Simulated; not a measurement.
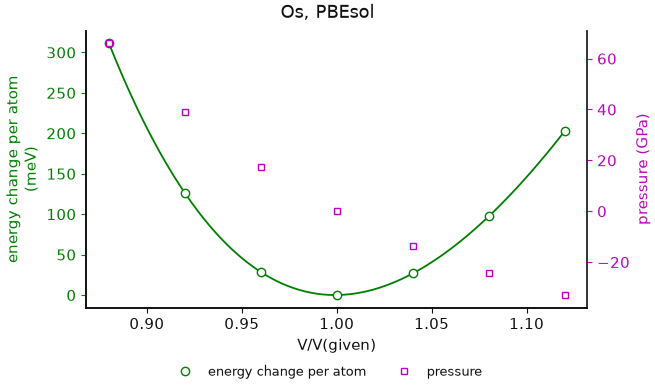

The plot gives the computed energy change per atom and pressure against V/V(given) for Os, space group Im-3m (No. 229).

Starting cell:
```
CELL_PARAMETERS angstrom
-1.53135 1.53135 1.53135
1.53135 -1.53135 1.53135
1.53135 1.53135 -1.53135
ATOMIC_POSITIONS crystal
Os 0.00000 0.00000 0.00000
```

Method: plane-wave DFT, scalar-relativistic PAW made under PBE with cores redone for the functional, no dispersion; the given relaxed cell is scaled uniformly, energy at zero smearing counts from the unscaled cell, pressure at the given Fermi-Dirac smearing is positive in compression. Level: PBEsol, no spin polarisation.

```
       setting     value
   wave cutoff    420 eV
smearing width    0.1 eV
        k mesh  16×16×16
```

V(given) is 14.36 Å³/atom.

### What equilibrium volume and bulk modulus follow from the curve?

A third-order Birch–Murnaghan fit gives V0 = 14.35 Å³/atom, B0 = 384 GPa and B′ = 4.7.

### Read off the course of the pressure.

It falls from 66.06 GPa at V/V(given) 0.88 to −32.95 GPa at 1.12, and changes sign near 1.00.

Time and hardware: 7 timed runs behind this (PBEsol equation of state) took 0.86 to 1.2 s of wall time each (median 0.89 s), on 2 threads of Arm Neoverse V1. The hosts were shared, and the program was a development build.
